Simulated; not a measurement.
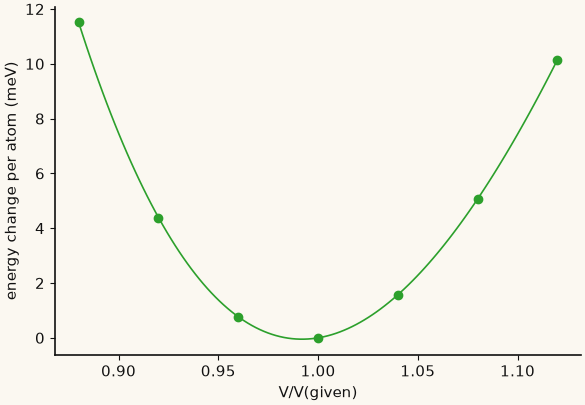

The figure shows the energy change per atom against V/V(given) for Rb, space group Pm-3m (No. 221).

The given structure:
```yaml
crystal:
  lattice:
    - [4.39478, 0.00000, 0.00000]
    - [0.00000, 4.39478, 0.00000]
    - [0.00000, 0.00000, 4.39478]
  atoms:
    - { symbol: Rb, position: [0.00000, 0.00000, 0.00000] }
```

Computed with an electronic-structure code: plane-wave DFT, scalar-relativistic PAW made under PBE with cores redone for the functional, no dispersion; the given relaxed cell is scaled uniformly, energy at zero smearing counts from the unscaled cell, pressure at the given Fermi-Dirac smearing is positive in compression. Level: LDA, no spin polarisation.

- wave cutoff: 420 eV
- smearing width: 0.1 eV
- k mesh: 8×8×8

V(given) is 84.88 Å³/atom.

From this curve and the settings, what does the calculation give for the pressure at the same points?

The pressure falls from 0.43 GPa at V/V(given) 0.88 to −0.26 GPa at 1.12, and changes sign near 0.99.

| V/V(given) | pressure (GPa) |
| --- | --- |
| 0.88 | 0.43 |
| 0.92 | 0.25 |
| 0.96 | 0.10 |
| 1.00 | −0.02 |
| 1.04 | −0.11 |
| 1.08 | −0.20 |
| 1.12 | −0.26 |

Cost: 7 timed runs behind this took 0.39 to 0.63 s of wall time each (median 0.48 s), on 2 threads of Intel Xeon 6975P-C (Granite Rapids). Launch command: `dft run input.yaml --threads 2 --pin off --max-ram 5120MiB --backend cpu --events-out ev --progress --plain --runs-dir out`. The hosts were shared, and the program was a development build.
